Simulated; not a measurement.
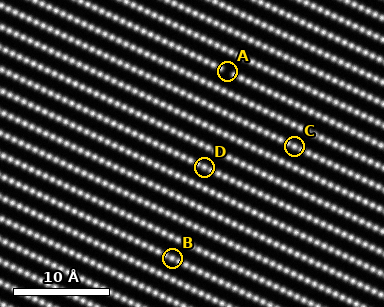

Z-contrast image of Mn (P6_3/mmc, No. 194) along [310]. Simulated incoherent Z contrast: every atom adds Z^1.6 spread by a probe of 0.56 Å full width; channelling and multiple scattering are left out. Shot noise was added.

The sample is 1 repeat (6.6 Å) thick. One point defect was put into the perfect crystal, without relaxing the atoms around it. Brightness is counted from the darkest point of the image. Host structure: a calculation's starting geometry; the starting structure was generated, so it need not be a known form of this composition.

Q: Which ringed column holds the defect, and does it scatter more or less than its equals?

A; it scatters less. The column holds 1 atom (Mn) through the sample, and one Mn atom is missing, so its peak vanishes.

The calculation behind this (4 atoms in its input) took 24 s (wall time) on 2 threads of Arm Neoverse V1. The host was shared, so the time is rough. The program was a development build.
